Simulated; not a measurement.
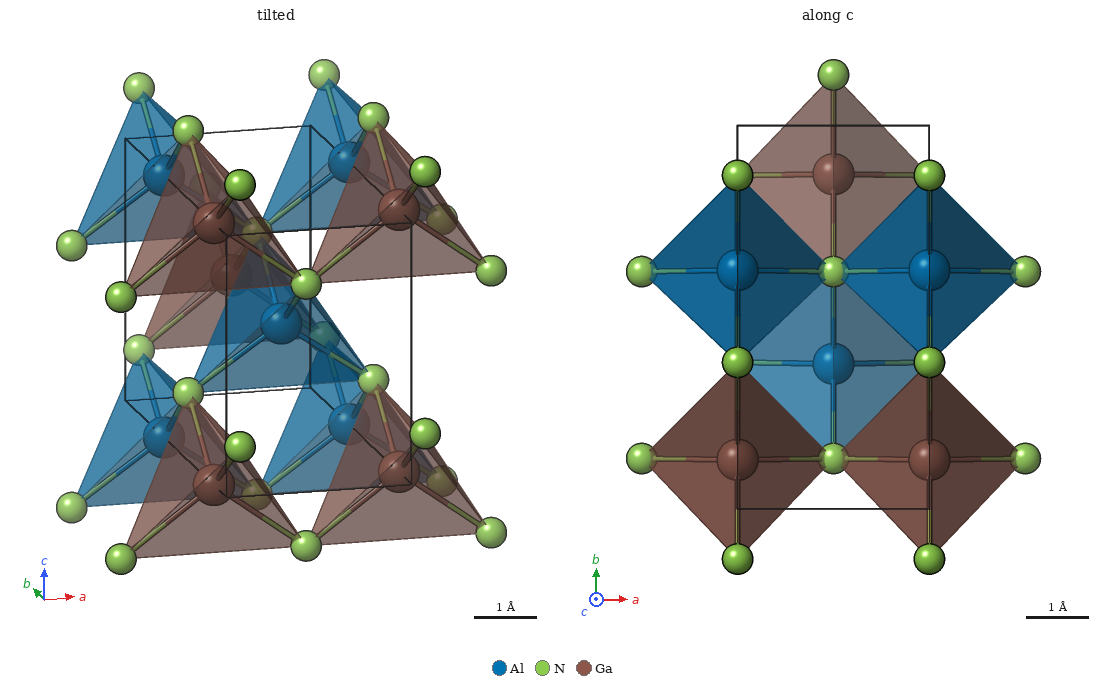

View slightly off an axis and along the c axis, drawn as a polyhedral model. The frame is the conventional unit cell; atoms at its boundary are shown with their periodic copies. A few atoms beyond the faces are included.

AlGaN2, space group Pmn2_1 (No. 31), a = 3.135 Å, b = 6.270 Å, c = 4.433 Å, α = 90.00°, β = 90.00°, γ = 90.00°. Starting structure: a structure type filled with these elements by a generator (whether the compound takes this form wasn't checked). Earlier steps of the study, as a rule a relaxation of our own, may have changed the cell and positions, so they can lie some per cent off the listed ones. It went into a calculation with the program.

This one geometry was computed with an electronic-structure code (DFT, plane waves, PAW) at five levels of theory: r2SCAN, PBE, PBE with spin-orbit coupling, PBE0 and HSE06. It was relaxed beforehand with r2SCAN.

**Which level gives the highest pressure at this volume, and what does that say about its equilibrium volume?**

Highest: PBE (5.4 GPa) and PBE with spin-orbit coupling (5.4 GPa), which points to the largest equilibrium volume. Lowest, with the smallest volume: r2SCAN (0.0 GPa), PBE0 (-0.4 GPa) and HSE06 (-0.3 GPa). Levels within 0.5 GPa of each other can't be told apart.

**How does the band gap change with the level of theory?**

PBE: a gap of 2.73 eV, indirect; PBE with spin-orbit coupling: a gap of 2.73 eV, indirect; r2SCAN: a gap of 3.23 eV, indirect; HSE06: a gap of 4.02 eV, indirect; PBE0: a gap of 4.74 eV, indirect.

**Collect the results in a table.**

| level | cutoff (eV) | k-mesh of the run's cell | gap (eV) | pressure (GPa) |
| --- | --- | --- | --- | --- |
| r2SCAN | 500 | 8×4×6 | 3.23 | 0.0 |
| PBE | 420 | 8×4×6 | 2.73 | 5.4 |
| PBE with spin-orbit coupling | 420 | 8×4×6 | 2.73 | 5.4 |
| PBE0 | 420 | 6×2×4 | 4.74 | -0.4 |
| HSE06 | 420 | 6×2×4 | 4.02 | -0.3 |

Gaps are taken on the k-mesh, the band path or extra points of each run.

Cost: 5 timed runs behind this (inputs of 8 atoms) took 7.4 to 46 s of wall time each (median 32 s), on 4 threads of Arm Neoverse V2. For example: PBE band structure, 7.4 s; r2SCAN single point, 11 s; PBE0 single point, 45 s; HSE06 single point, 46 s. Launch command: `dft run input.yaml --threads 4 --pin off --max-ram 6451MiB --backend cpu --events-out ev --progress --plain --runs-dir out`. This isn't a like-for-like benchmark. The hosts were shared with other jobs. The program was a development build.
